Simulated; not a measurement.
The compound is BeTe (space group F-43m, No. 216), taken as the end point of a relaxation with DFT, PBE, PAW with the program's default frozen-core files, scalar-relativistic; the starting structure was generated, so it need not be a known form of this composition.

```
Be Te
1.0
     5.66454    0.00000    0.00000
     0.00000    5.66454    0.00000
     0.00000    0.00000    5.66454
Be Te
4 4
Cartesian
  0.0000 0.0000 0.0000
  0.0000 2.8323 2.8323
  2.8323 0.0000 2.8323
  2.8323 2.8323 0.0000
  1.4161 1.4161 4.2484
  1.4161 4.2484 1.4161
  4.2484 1.4161 1.4161
  4.2484 4.2484 4.2484
```

Describe how the polyhedra about Be are linked (bonds: Be–Te below 2.8 Å).

Be: BeTe4 tetrahedron, sharing corners with twelve neighbours.

They form a three-dimensional framework of corner-sharing tetrahedra.

Centre to centre across a shared corner: 4.01 Å.

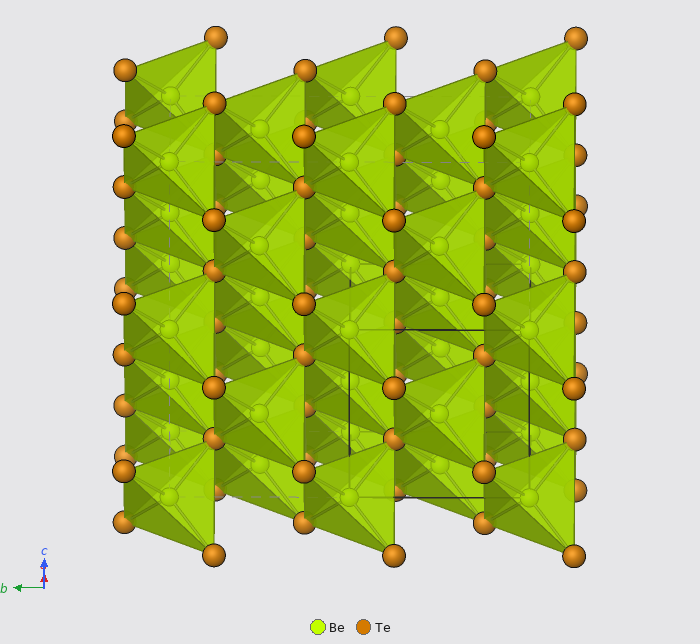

Polyhedra are drawn about Be (bonds: Be–Te below 2.8 Å); other atoms are plain spheres.

Run time: the run behind this (2 atoms in its input) took 11 s on one thread (processor not recorded). The program was a development build.
